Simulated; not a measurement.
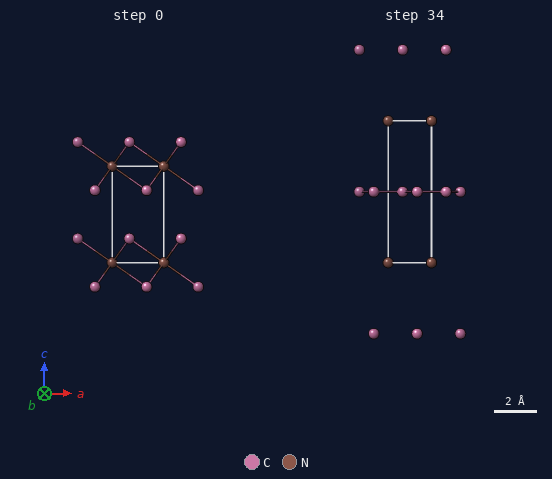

The structure of crystalline C$_{2}$N (a generated structure, set up in P-3m1) (coarse preliminary run) before (left) and after (right) a relaxation, at one scale.

The picture is a ball-and-stick view of the cell of the calculation, seen along the b axis.

Theory: DFT PBE, scalar-relativistic, plane waves, PAW.

Input file:
```yaml
crystal:
  lattice:
    - [2.8639711, 0.0, 0.0]
    - [-1.43198555, 2.48027173, 0.0]
    - [0.0, 0.0, 4.63804207]
  atoms:
    - { symbol: C, position: [0.33333333, 0.66666667, 0.25] }
    - { symbol: C, position: [0.66666667, 0.33333333, 0.75] }
    - { symbol: "N", position: [0.0, 0.0, 0.0] }
basis:
  ecutwfc: 420
kpoints:
  mp_grid: { grid: [6, 6, 4] }
hamiltonian:
  xc: pbe
scf:
  occupations: { method: gaussian, width: 0.1 }
  lower_state_search: "off"
output:
  forces: true
  stress: true
  eigenvalues: true
relax:
  adjacent_minimum: "off"
  f_tol: 0.04
  max_steps: 70
  cell: { stress_tol: 0.4 }
```

Command:
```bash
dft run input.yaml --threads 1 --pin off --max-ram 2560MiB --backend cpu --events-out ev --progress --plain --runs-dir out
```

> What changed between the two?

The largest moves relative to the cell, 1.70 Å, are those of C1 and C2. C2 goes along −c. N stays in place. The volume changes by +3.6 %, with a = b 2.864 → 2.404 Å (−16.1 %), c 4.638 → 6.819 Å (+47.0 %). Near-neighbour distances that change, for instance: C1–N3 2.020 → 3.681 Å, C1–C2 2.848 → 1.388 Å. New near contacts form, among them: C1–C2 (2.85 → 1.39 Å). The space group (tolerance 0.01 Å) goes from P-3m1 (No. 164) to P6/mmm (No. 191). The energy falls by 6.802 eV per cell of the calculation in 29 accepted moves (34 points after the start). Largest force component: 1.8 eV/Å at the start, under 0.0001 eV/Å at the end. Pressure: −31.86 GPa at the start and 0.06 GPa at the end. The line search rejected the trial step at point 21 of the run, counted from 0. The SCF was repeated 4 times at an unchanged geometry on a basis and grid sized afresh for the cell, which shifted the energy by 99.8 meV per cell of the calculation at most.

Timing: the PBE cell relaxation behind this (3 atoms in its input) took 58 s on one thread of Intel Xeon at 2.5 GHz (Skylake/Cascade Lake), with a peak memory of 0.31 GiB. The host was shared with other jobs. The program was a development build.
